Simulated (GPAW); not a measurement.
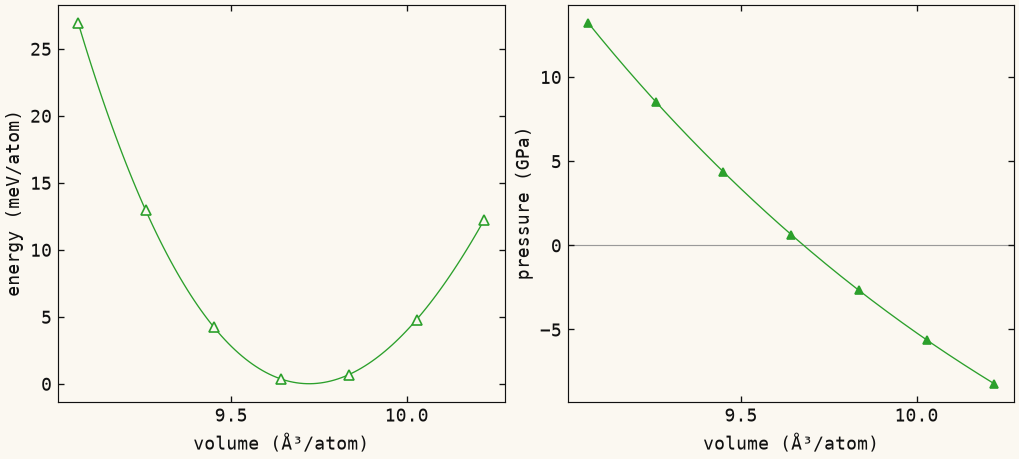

The figure shows the energy and pressure against volume for CuO, space group P-6m2 (No. 187) (cell built by us, not taken from a database).

Structure:
```
CELL_PARAMETERS angstrom
2.83633 0.00000 0.00000
-1.41816 2.45633 0.00000
0.00000 0.00000 2.76811
ATOMIC_POSITIONS crystal
Cu 0.00000 0.00000 0.00000
O 0.66667 0.33333 0.50000
```

How it was computed, with GPAW 26.7.0: PAW DFT in plane waves, on a grid or in atomic orbitals, no spin polarisation; energies at scaled volumes of the given cell, shape and fractions fixed, counted from the fit's minimum, third-order Birch-Murnaghan fit. Level: PBE.

k mesh 11×11×10; occupations Fermi–Dirac; smearing width 0.05 eV; potentials GPAW PAW data sets (gpaw data 1.2.1); wave cutoff 800 eV; program settings basis pw.

Give the values behind the plot as a table.

```csv
volume (Å³/atom),energy (meV/atom),pressure (GPa)
9.06,26.94,13.22
9.26,12.95,8.53
9.45,4.24,4.36
9.64,0.35,0.64
9.84,0.69,-2.67
10.03,4.77,-5.61
10.22,12.23,-8.22
```

Keep in mind: shape and atomic fractions are frozen while scaling, which makes layered, chain and framework solids too stiff.

Cost: the PBE equation of state behind this (2 atoms in its input) took 3.7 min (wall time) on one thread of Arm Neoverse V1. The host was shared with other jobs, which can slow a run.
